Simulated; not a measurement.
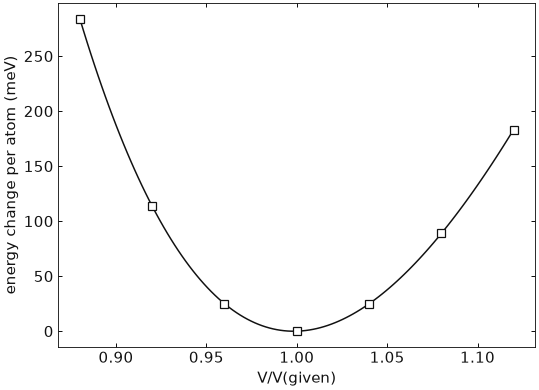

The plot gives the computed energy change per atom against V/V(given).

Calculation: plane-wave DFT, scalar-relativistic PAW made under PBE with cores redone for the functional, no dispersion; the given relaxed cell is scaled uniformly, energy at zero smearing counts from the unscaled cell, pressure at the given Fermi-Dirac smearing is positive in compression. Level: PBE, no spin polarisation.

Q: For which of these solids was it computed?
A. Sr, Fd-3m (No. 227), 110.4 Å³/atom
B. Ga, Fm-3m (No. 225), 19.0 Å³/atom
C. Ir, P6_3/mmc (No. 194), 14.6 Å³/atom

A: C, Ir: energy change per atom from 0 meV to 284 meV, V0 14.56 Å³/atom, B0 344 GPa. The others give: Ga, energy change per atom from 0.00 meV to 50.35 meV, V0 18.92 Å³/atom, B0 48.8 GPa; Sr, energy change per atom from 0.00 meV to 19.81 meV, V0 112.3 Å³/atom, B0 2.65 GPa.

Cost: 21 timed runs behind this (PBE equation of state) took 3.7 to 18 s of wall time each (median 5.8 s), on one thread (processor not recorded). The program was a development build.
